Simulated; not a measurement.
**Run report: Ga2AsP, GW calculation**

Ga2AsP (R3m, 4 atoms in the cell), computed with G0W0 on PBE, plane waves, PAW, no spin polarisation.

The structure was built on a prototype by a generator; it need not be a known phase. The geometry comes from this level: r2SCAN. It belongs to a series of runs on one base structure; here: starting point. Figures and captions count atoms from 1; the log counts them from 0 in places.

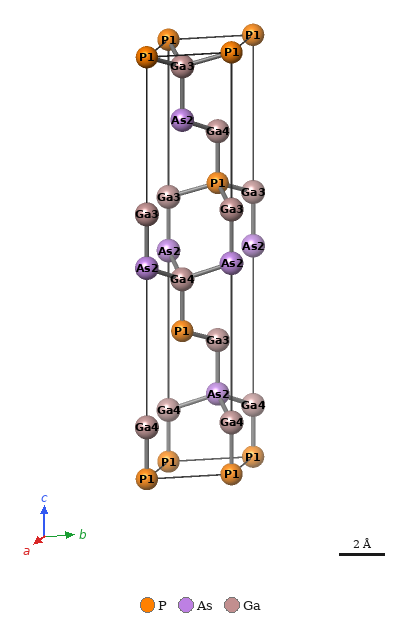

Figure 1. The structure (ball-and-stick view of the cell 3 times as large as that of the calculation, set on its symmetry axes, seen slightly off an axis; atoms are numbered from 1 in the order of the input). Near neighbours in the crystal (not all of them lie inside the picture): P has 4 Ga at 2.36 to 2.39 Å; As has 4 Ga at 2.42 to 2.45 Å; Ga has 1 As at 2.45 Å and 3 P at 2.39 Å; Ga has 3 As at 2.42 Å and 1 P at 2.36 Å.

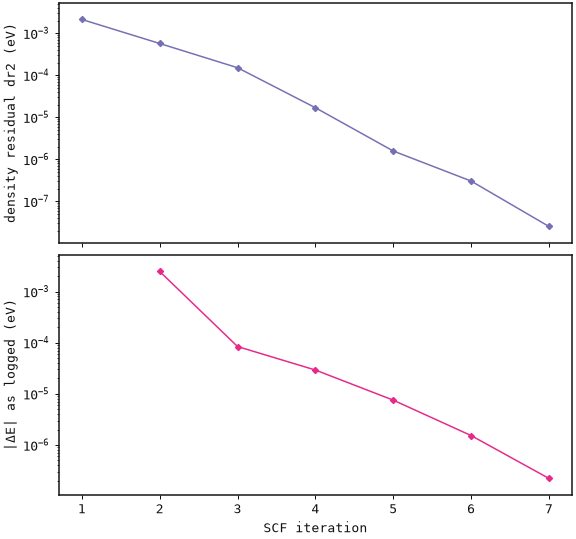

Figure 2. Convergence of the self-consistent field: density residual dr2 and size of the energy change against the SCF iteration. The residual falls at every step.

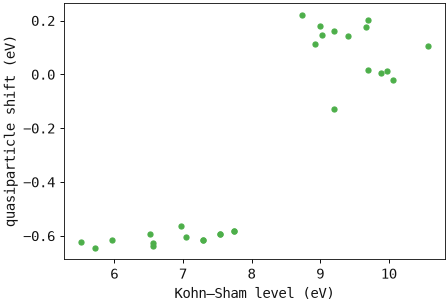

Figure 3. Quasiparticle corrections (linearised) against the Kohn–Sham levels, for the bands and k-points computed. On this mesh the gap goes from 0.99 to 1.79 eV.

These pictures come from the run below.

### Input file
```yaml
crystal:
  lattice:
    - [1.9649260572, 1.134450588, 6.4199613846]
    - [-1.9649260572, 1.134450588, 6.4199613846]
    - [0.0, -2.2689011761, 6.4199613845]
  atoms:
    - { symbol: P, position: [-5.05144e-05, -5.05144e-05, -5.05144e-05] }
    - { symbol: As, position: [0.5001237221, 0.5001237221, 0.5001237221] }
    - { symbol: Ga, position: [0.6273892383, 0.6273892383, 0.6273892383] }
    - { symbol: Ga, position: [0.1225375539, 0.1225375539, 0.1225375539] }
kpoints:
  mp_grid: { grid: [4, 4, 4] }
hamiltonian:
  xc: pbe
scf:
  occupations: { method: fixed }
gw:
  n_empty_bands: 322
  ecut_chi: 140
  qp_bands: [v2, c2]
  qp_kpoints: band_edges
  screening: { model: contour_deformation }
```

Launched with:
```bash
dft run input.yaml --threads 2 --pin off --max-ram 3686MiB --backend cpu --events-out ev --progress --plain --runs-dir out
```

### The program's output
```
Engine: dft, aarch64-unknown-linux-gnu
Pseudopotentials: kind: paw
Pseudopotential: P, paw, valence charge 5, recommended cutoff 420 eV (normal), P.paw
Pseudopotential: As, paw, valence charge 15, recommended cutoff 420 eV (normal), As.paw
Pseudopotential: Ga, paw, valence charge 13, recommended cutoff 420 eV (normal), Ga.paw
Functional definition: PBE
  parameter kappa = 0.804
  parameter beta = 0.06672455060314922
  exchange = pbe_x(kappa = kappa, mu = beta*pi^2/3)
  correlation = pbe_c(beta = beta)
Crystal: 4 atoms, lattice volume = 85.865 Å³
Basis set: ecut = 420 eV, 1701 PW (Γ)
Bands: 28, of which v1, the nominal top of the filled ones, is band 23 counted from 1 (22 counted from 0)
Symmetry: 6 space group operations
Space group: R3m (ITA 160), of the structure as read, at distance tolerance 4.4e-5 Å
k-points: 13 of 64 (time reversal used)
Non-local potential: P, projectors of the file, l = 0: 2, l = 1: 2, l = 2: 2
Non-local potential: As, projectors of the file, l = 0: 2, l = 1: 2, l = 2: 3, l = 3: 1
Non-local potential: Ga, projectors of the file, l = 0: 2, l = 1: 2, l = 2: 3, l = 3: 1
PAW form: soft (Blöchl's): semilocal exchange-correlation on the pseudo side does not see the compensation charge
PAW one-centre angular grid: P, 110 points (default); XC on 64 Gauss nodes
PAW one-centre angular grid: As, 590 points (default); XC on 64 Gauss nodes
PAW one-centre angular grid: Ga, 590 points (default); XC on 64 Gauss nodes
Initial density: superposition of atomic densities (neutral atoms: chi_scale 0, normalization atom), corrected by the library's trained network
Initial wavefunctions: pseudopotential atomic-orbital guess
Functional: x = pbe(κ = 0.804, μ = 0.2195149727645171), c = pbe(β = 0.06672455060314922)
SCF iter   1: F=—  HF=-13179.192568 eV  |F-HF|=—  |Δ(HF+E_count)|=         —  Δρ=1.61e-3  dr2=2.12e-3  ethr=1.77e-3  ⟨swp⟩=5.0  Hψ=1343  notcnv=0  defer=35
preconditioner: auto → Resta (q_TF=auto, 2.459 Å⁻¹)  ε∞=3.8  [insulator: Δε(μ)=1.000 eV  Ē_g=14.297 eV  n_scr=22 (ndim 8)  ℏωp=24.0 eV  f_vac=0.044  ε∞_Penn≈3.8]
SCF iter   2: F=—  HF=-13179.190094 eV  |F-HF|=—  |Δ(HF+E_count)|=   2.47e-3  Δρ=8.51e-4  dr2=5.69e-4  ethr=4.61e-6  ⟨swp⟩=2.9  Hψ=758  notcnv=0  defer=39
SCF iter   3: F=—  HF=-13179.190010 eV  |F-HF|=—  |Δ(HF+E_count)|=   8.41e-5  Δρ=4.37e-4  dr2=1.51e-4  ethr=1.24e-6  ⟨swp⟩=2.0  Hψ=613  notcnv=0  defer=38
SCF iter   4: F=—  HF=-13179.190039 eV  |F-HF|=—  |Δ(HF+E_count)|=   2.92e-5  Δρ=1.45e-4  dr2=1.69e-5  ethr=3.28e-7  ⟨swp⟩=2.5  Hψ=521  notcnv=0  defer=36
SCF iter   5: F=—  HF=-13179.190047 eV  |F-HF|=—  |Δ(HF+E_count)|=   7.53e-6  Δρ=3.64e-5  dr2=1.58e-6  ethr=3.67e-8  ⟨swp⟩=2.0  Hψ=653  notcnv=0  defer=34
SCF iter   6: F=—  HF=-13179.190048 eV  |F-HF|=—  |Δ(HF+E_count)|=   1.53e-6  Δρ=1.64e-5  dr2=3.05e-7  ethr=3.44e-9  ⟨swp⟩=2.1  Hψ=651  notcnv=0  defer=34
SCF iter   7: F=-13179.190048 eV  HF=-13179.190048 eV  |F-HF|=3.20e-8  |Δ(HF+E_count)|=   2.22e-7  Δρ=5.24e-6  dr2=2.54e-8  ethr=2.17e-10  ⟨swp⟩=9.8  Hψ=1714  notcnv=0
SCF 1 converged in 7 iterations: F = -13179.190048 eV  dr2 = 2.54e-8
  greatest PAW one-centre occupation: 0.999 electrons in one spin orbital (limit 2), on the As atom at site 1 (counted from 0), in its partial waves of l = 2
NSCF: frozen V_eff on 13 k-points
G₀W₀ screening: q 1/13
G₀W₀ screening: q 2/13 (q-point 5)
G₀W₀ screening: q 3/13 (q-point 2)
G₀W₀ screening: q 4/13
G₀W₀ screening: q 5/13 (q-point 6)
G₀W₀ screening: q 6/13 (q-point 9)
G₀W₀ screening: q 7/13 (q-point 10)
G₀W₀ screening: q 8/13 (q-point 11)
G₀W₀ screening: q 9/13 (q-point 12)
G₀W₀ screening: q 10/13 (q-point 3)
G₀W₀ screening: q 11/13 (q-point 7)
G₀W₀ screening: q 12/13 (q-point 8)
G₀W₀ screening: q 13/13
G₀W₀ self-energy: k 1/7
G₀W₀ self-energy: k 2/7
G₀W₀ self-energy: k 3/7
G₀W₀ self-energy: k 4/7
G₀W₀ self-energy: k 5/7
G₀W₀ self-energy: k 6/7
G₀W₀ self-energy: k 7/7
NSCF: frozen V_eff on 1 k-points
NSCF: frozen V_eff on 1 k-points
NSCF: frozen V_eff on 1 k-points
SCF converged after 7 iterations
Free energy (F): -13179.190048 eV
Harris-Foulkes:  -13179.190048 eV  (|F-HF|=3.20e-8)
Internal energy: -13179.190048 eV  (E = F + TS)
E sigma→0 (E₀):  -13179.190048 eV
Fermi energy:    7.743681 eV
--- Per-component energies (eV) ---
  E_band       = -372.723904
  E_kinetic    = 405.969508
  E_local      = -6389.369478  (includes V_loc(G=0)·N_el)
  E_nonlocal   = 213.360538
  E_hartree    = 3126.647194
  E_xc         = -279.097660
  E_vxc        = -256.362985  (∫ρ·V_xc dr)
  E_paw        = -6383.262570  (= ΣΔE_a)
  E_vpaw       = -599.615861  (= ΣTr[D̂ρ^β])
  E_aug_tail   = -0.000229  (compensation charges beyond the density's cutoff)
  E_ewald      = -3873.437352
  E_smearing   = -0.000000  (= −TS)
  E_closure    = -0.000000  (closes the sum)
  Σ components = -13179.190048   (vs F -13179.190048, Δ=0.00e0)
--- Band table (eV; the first three rows and the last of 13) ---
  k-point 0: bands = ["-27.2439", "-27.2347", "-27.2347", "-27.2207", "-27.2207", "-7.1555", "-7.0894", "-7.0894", "-7.0208", "-7.0208", "-6.9958", "-6.9432", "-6.9432", "-6.8720", "-6.8720", "-4.9452", "-3.0197", "1.0220", "6.4447", "6.4447", "7.6311", "7.7437", "7.7437", "8.7313", "8.9940", "11.3998", "11.3998", "11.4818"]
  k-point 1: bands = ["-27.2434", "-27.2350", "-27.2346", "-27.2207", "-27.2199", "-7.1588", "-7.1079", "-7.0744", "-7.0276", "-7.0152", "-7.0001", "-6.9488", "-6.9296", "-6.8808", "-6.8704", "-4.2647", "-2.6039", "1.3058", "3.9186", "4.2829", "5.8254", "6.5069", "6.6156", "10.0747", "10.5077", "11.2961", "12.9666", "13.0877"]
  k-point 2: bands = ["-27.2430", "-27.2353", "-27.2346", "-27.2207", "-27.2190", "-7.1732", "-7.1186", "-7.0629", "-7.0347", "-7.0110", "-7.0063", "-6.9401", "-6.9194", "-6.8883", "-6.8649", "-2.8620", "-2.5844", "1.3768", "1.5342", "4.3532", "4.4862", "5.3961", "5.8522", "9.7538", "10.2099", "12.4175", "12.4840", "13.9982"]
  k-point 12: bands = ["-27.2439", "-27.2347", "-27.2347", "-27.2207", "-27.2207", "-7.1476", "-7.0878", "-7.0878", "-7.0187", "-7.0187", "-7.0097", "-6.9463", "-6.9463", "-6.8726", "-6.8726", "-4.3431", "-4.0635", "3.5039", "3.7853", "6.6820", "6.6820", "7.2920", "7.2920", "9.1978", "9.6654", "12.0669", "12.0669", "12.5554"]
--- G₀W₀: contour deformation, 7 samples at zero and on the imaginary axis and 1 off it, 64 q-points, 322 empty bands' worth ---
  eigenvalues of the whole cell's RPA ε∞ on this k-mesh (on a slab, of 1 + 4πα/V) = 17.4879, 23.7175, 23.7175; static W/v taken at q = 0 is 0.041969
  bands read: the sum over 345 bands ends inside a degenerate multiplet in 2 slots, whose members it reads at an even weight; the widest, k=0: bands 345 to 346 (counted from 1) at 1/2 each
  gw.qp_kpoints: band_edges: 7 of 13 stored k-points solved, in 1 pass; an edge of the gap read off the rows below is read off those points alone
    valence top: of the k-points left out ik 10 came nearest to being solved in a further pass, in band 23 (counted from 1, as in the quasiparticle table): it holds the edge there only if its correction is more favourable than any solved in that band by at least 0.746 eV; those differ by 0.056 eV
    conduction bottom: of the k-points left out ik 9 came nearest to being solved in a further pass, in band 24 (counted from 1, as in the quasiparticle table): it holds the edge there only if its correction is more favourable than any solved in that band by at least 0.456 eV; those differ by 0.217 eV
    ik  band        ε_KS         Σx   Σc(E_QP)       V_xc       Z   E_QP_lin       E_QP  E_QP is
     0    22      7.7437   -17.1792     1.2536   -15.3495  0.7652     7.1599     7.1677  root
     0    23      7.7437   -17.1792     1.2536   -15.3495  0.7652     7.1599     7.1677  root
     0    24      8.7313   -10.8381    -4.0508   -15.1106  0.7727     8.9538     8.9529  root
     0    25      8.9940    -9.8139    -4.0546   -14.0489  0.7786     9.1750     9.1744  root
     3    22      6.9734   -16.3976     1.2035   -14.6363  0.7615     6.4083     6.4157  root
     3    23      7.0384   -16.6531     1.4087   -14.6494  0.7608     6.4343     6.4433  root
     3    24      9.4090    -9.4537    -4.0046   -13.6018  0.7752     9.5528     9.5525  root
     3    25      9.9714    -7.7404    -4.0994   -11.8521  0.7759     9.9837     9.9837  root
     6    22      6.5262   -16.2908     1.3919   -14.3148  0.7583     5.9336     5.9422  root
     6    23      6.5644   -16.5388     1.5965   -14.3262  0.7565     5.9380     5.9483  root
     6    24      8.9227    -9.4574    -3.8433   -13.4129  0.7790     9.0350     9.0348  root
     6    25      9.1970    -6.7978    -3.8226   -10.4934  0.7856     9.0703     9.0700  root
     7    22      7.5351   -16.9506     1.3056   -15.0593  0.7646     6.9410     6.9493  root
     7    23      7.5351   -16.9506     1.3056   -15.0593  0.7646     6.9410     6.9493  root
     7    24      9.0209    -9.2287    -4.1189   -13.4922  0.7720     9.1658     9.1654  root
     7    25      9.6935   -10.4095    -4.1604   -14.7727  0.7716     9.8972     9.8964  root
     8    22      5.9712   -15.9440     1.6137   -13.7238  0.7520     5.3542     5.3647  root
     8    23      6.5606   -16.4190     1.6002   -14.1908  0.7575     5.9215     5.9326  root
     8    24      9.6906    -7.6367    -3.9780   -11.6320  0.7772     9.7079     9.7079  root
     8    25     10.5662    -8.3411    -4.3630   -12.8101  0.7663    10.6725    10.6722  root
    11    22      5.5172   -15.9887     1.8655   -13.5122  0.7437     4.8948     4.9061  root
    11    23      5.7259   -15.8720     1.6948   -13.5448  0.7516     5.0815     5.0935  root
    11    24      9.8791    -7.9724    -3.9328   -11.9095  0.7791     9.8835     9.8835  root
    11    25     10.0609    -7.7321    -3.9717   -11.6833  0.7789    10.0404    10.0404  root
    12    22      7.2920   -16.7529     1.3924   -14.7530  0.7645     6.6749     6.6844  root
    12    23      7.2920   -16.7529     1.3924   -14.7530  0.7645     6.6749     6.6844  root
    12    24      9.1978    -9.0562    -4.2148   -13.4320  0.7684     9.3593     9.3588  root
    12    25      9.6654    -9.5519    -4.1926   -13.9191  0.7769     9.8406     9.8401  root
```

### Key numbers

```tsv
quantity	value
outcome	converged
space group (tolerance 0.01 Å)	R3m (160)
electrons treated	46
free energy	−13179.1900 eV
Fermi energy	7.744 eV
gap on the k-point mesh	0.99 eV
quasiparticle gap on the mesh	1.79 eV
hardware	2 threads of Arm Neoverse V1, 24 GiB of memory available, shared host
wall time	8.5 min (CPU time 16 min)
peak memory	1 GiB
```

### Remarks

The GW levels are not extrapolated in basis or mesh.
